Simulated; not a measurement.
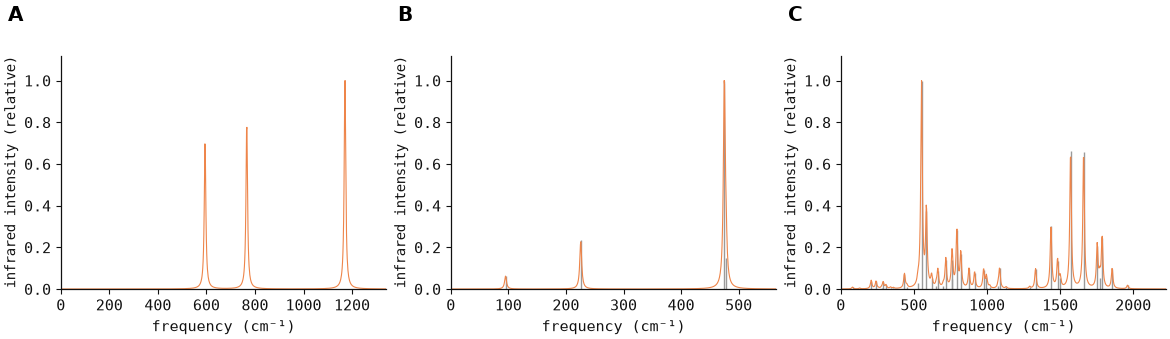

Each panel shows the infrared spectrum of the zone-centre phonons for one of these solids: AlH₃, P1 (No. 1), 8.5 Å³/atom; MgH₂, I4_1/amd (No. 141), 11.4 Å³/atom; Si, P6_3/mmc (No. 194), 20.4 Å³/atom.

How it was computed, with an electronic-structure code: infrared-active and silent optical phonons at the zone centre of an insulator with atoms at rest in the given cell, intensity summed over the level, zero macroscopic field, imaginary frequencies are negative; PAW. Level: PBE, no spin polarisation.

> Which panel belongs to which solid?

A is MgH₂ (strongest line at 1170.8, highest clear line at 1170.8 cm⁻¹); B is Si (strongest line at 475.1, highest clear line at 478.1 cm⁻¹); C is AlH₃ (strongest line at 552.3, highest clear line at 1855.8 cm⁻¹).

For Si, limits of the calculation: a crossing between the sampled k points may be missed.

Timing: 3 timed runs behind this (PBE phonon) took 5.8 to 19 min of wall time each, on one thread of Arm Neoverse V1 or Arm Neoverse V2. The hosts were shared with other jobs. The program was a development build.
